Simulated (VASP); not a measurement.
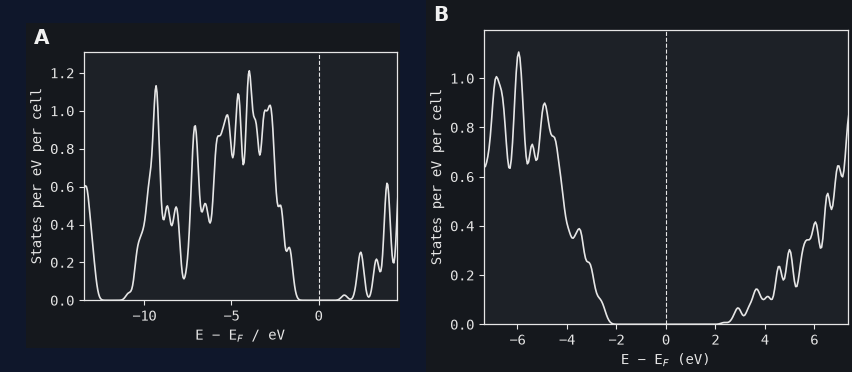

Two computed total densities of states (energies from the Fermi level, put mid-gap where there is a gap; curves built from the levels of the k mesh are broadened by Gaussians of 0.3 to 0.4 eV).

**Match each plot to its system.**
1. BN, space group I-4m2, 2 atoms in the cell, zincblende type, uniaxial (z) strain +2.5%; r2SCAN, VASP
2. SiC, space group F-43m (No. 216), 2 atoms in the cell, zincblende type; PBE0, VASP

A is 2 (SiC: gap 3.0 eV, 2 atoms in the cell); B is 1 (BN: gap 4.7 eV, 2 atoms in the cell).

Of two timed runs behind this (inputs of 2 atoms), the shorter took 69 s of wall time and the longer 17 min, on one MPI rank of Intel Xeon Platinum 8488C. The hosts were shared with other jobs, which can slow a run.
